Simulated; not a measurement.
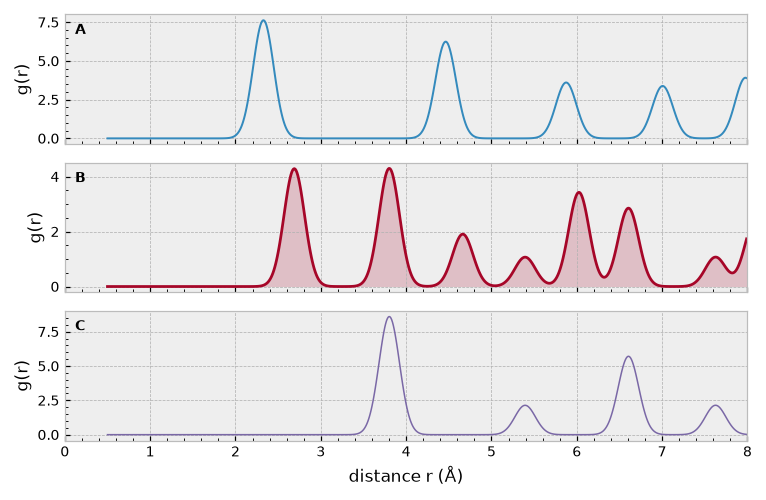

Partial pair correlation functions g(r) computed from the static structure of CdF2, each distance broadened by a Gaussian of σ = 0.12 Å. It is based on coordinates from a relaxation (final pressure about 5 GPa) with the program, DFT, PAW plane waves, pbe; the starting structure was generated, so it need not be a known form of this composition.

```yaml
crystal:
  lattice:
    - [5.39517, 0.00000, 0.00000]
    - [0.00000, 5.39517, 0.00000]
    - [0.00000, 0.00000, 5.39517]
  atoms:
    - { symbol: Cd, position: [0.00000, 0.00000, 0.00000] }
    - { symbol: F, position: [0.25000, 0.75000, 0.75000] }
    - { symbol: F, position: [0.25000, 0.25000, 0.75000] }
    - { symbol: Cd, position: [0.00000, 0.50000, 0.50000] }
    - { symbol: F, position: [0.25000, 0.25000, 0.25000] }
    - { symbol: F, position: [0.25000, 0.75000, 0.25000] }
    - { symbol: Cd, position: [0.50000, 0.00000, 0.50000] }
    - { symbol: F, position: [0.75000, 0.75000, 0.25000] }
    - { symbol: F, position: [0.75000, 0.25000, 0.25000] }
    - { symbol: Cd, position: [0.50000, 0.50000, 0.00000] }
    - { symbol: F, position: [0.75000, 0.25000, 0.75000] }
    - { symbol: F, position: [0.75000, 0.75000, 0.75000] }
```

Assign each lettered curve to its atom pair.

Answer. panel A is Cd–F (first distance 2.34 Å); panel B is F–F (first distance 2.70 Å); panel C is Cd–Cd (first distance 3.81 Å).

Tabulate the first and second shells, merging distances less than 0.12 Å apart and averaging over sites.

Answer.
```
 pair  first shell (Å)  neighbours in it  second shell (Å)  neighbours in the second
 Cd–F             2.34        8 F per Cd              4.47                        24
  F–F             2.70         6 F per F              3.81                        12
Cd–Cd             3.81      12 Cd per Cd              5.40                         6
```

Time and hardware: the run behind this (3 atoms in its input) took 24 s of wall time on 2 threads (processor not recorded). Launch command: `dft run input.yaml --threads 2 --pin off --max-ram 2560MiB --backend cpu --events-out ev --progress --plain --runs-dir out`. The program was a development build.
